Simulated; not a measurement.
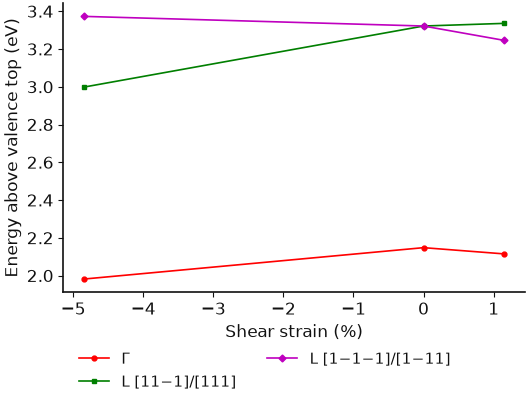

Lowest conduction level at each named k point, counted from the valence-band top at Γ.

System: zincblende ZnS, space group F-43m (No. 216), 2 atoms in the primitive cell, relaxed with r2SCAN; unstrained, cubic a = 5.388 Å. The cell is sheared in the xy plane (engineering strain), and the atoms are relaxed again with r2SCAN. Points keep the names of the unstrained cell; those that the strain makes unlike carry their directions on the cubic axes x, y, z. Computed with an electronic-structure code: PBE, built-in PAW set, no spin polarisation, no spin-orbit coupling, 8×8×8 k mesh, 420 eV cutoff, Fermi-Dirac smearing of 0.02 eV.

### How does the strain split the L points of the conduction band?

Unstrained, the L points are equivalent. At −4.84 % the lowest conduction level is 3.00 eV at L [11−1]/[111] and 3.37 eV at L [1−1−1]/[1−11] above the valence top, a splitting of 0.37 eV, or 77 meV for each 1 % of strain on average.

### Which of these conduction levels is lowest, and does that change?

The lowest is the one at Γ, over the whole range, so among these points the gap stays direct.

The values:
| strain | Γ (eV) | L [11−1]/[111] (eV) | L [1−1−1]/[1−11] (eV) |
| --- | --- | --- | --- |
| −4.84 % | 1.98 | 3.00 | 3.37 |
| 0 % | 2.15 | 3.32 | 3.32 |
| +1.15 % | 2.11 | 3.34 | 3.25 |

The strain splits the threefold valence top at Γ, and levels count from its highest part. LDA, GGA and most meta-GGA functionals understate gaps.

Run times: 3 timed runs behind this (PBE single point; inputs of 2 atoms) took 0.29 to 2.6 s of wall time each, on 4 threads of AMD EPYC 9R45 (Zen 5), where recorded. Launch command of the longest: `dft run input.yaml --threads 4 --pin off --max-ram 3686MiB --backend cpu --events-out ev --progress --plain --runs-dir out`. Some hosts were shared, so the times are rough. The program was a development build.
